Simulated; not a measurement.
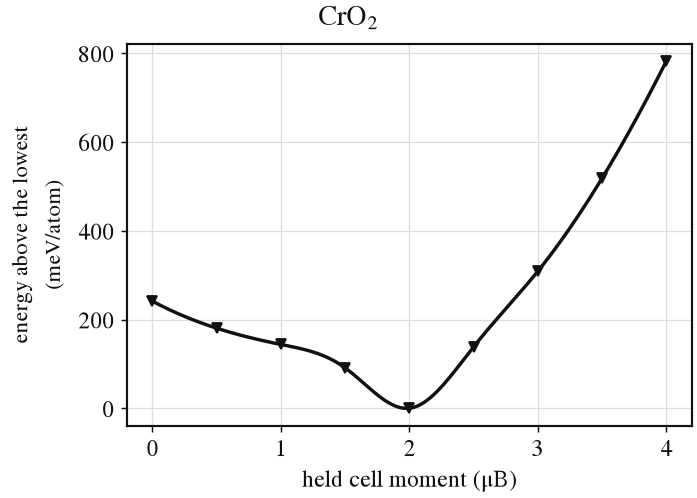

The plot gives the computed energy above the lowest against held cell moment for CrO₂, space group P-3m1 (No. 164) (cell built by us, not taken from a database).

Starting cell:
```xyz
3
Lattice="2.8937 0.0000 0.0000 -1.4469 2.5060 0.0000 0.0000 0.0000 5.3431" Properties=species:S:1:pos:R:3 pbc="T T T"
Cr    0.0000    0.0000    0.0000
O     0.0000    1.6707    0.9480
O     1.4469    0.8353    4.3951
```

Computed with an electronic-structure code: fixed-spin-moment curve at fixed atoms: the total collinear moment of the cell is held, energies count from the lowest point of the curve, pressure is positive in compression; plane-wave DFT of a periodic cell. Level: PBE, collinear spin.

- cell charge: 0 e
- exact exchange fraction: 0
- potentials: PAW default
- wave cutoff: 420 eV
- k mesh: 18x18x8
- k shift: none
- occupation rule: Gaussian
- occupation width: 0.1 eV

From this curve and the settings, what does the calculation give for the pressure and largest site moment at the same points?

The pressure goes from −4.1 GPa at held cell moment 0.0 μB to 18.5 GPa at 4.0 μB, not monotonically, and changes sign near 2.0 μB. The largest site moment rises from 0.000 μB at held cell moment 0.0 μB to 2.282 μB at 4.0 μB.

| held cell moment (μB) | pressure (GPa) | largest site moment (μB) |
| --- | --- | --- |
| 0.0 | −4.1 | 0.000 |
| 0.5 | −1.6 | 0.440 |
| 1.0 | −1.2 | 0.831 |
| 1.5 | −1.7 | 1.312 |
| 2.0 | 0.0 | 1.743 |
| 2.5 | 3.7 | 1.855 |
| 3.0 | 8.0 | 1.983 |
| 3.5 | 12.8 | 2.130 |
| 4.0 | 18.5 | 2.282 |

Caveats: one run started without moments.

Timing: 9 timed runs behind this (PBE single point; inputs of 3 atoms) took 9.6 to 61 s of wall time each (median 21 s), on one thread of Arm Neoverse V2. Launch command: `dft run input.yaml --threads 1 --pin off --max-ram 2560MiB --backend cpu --events-out ev --progress --plain --runs-dir out`. The hosts were shared, and the program was a development build.
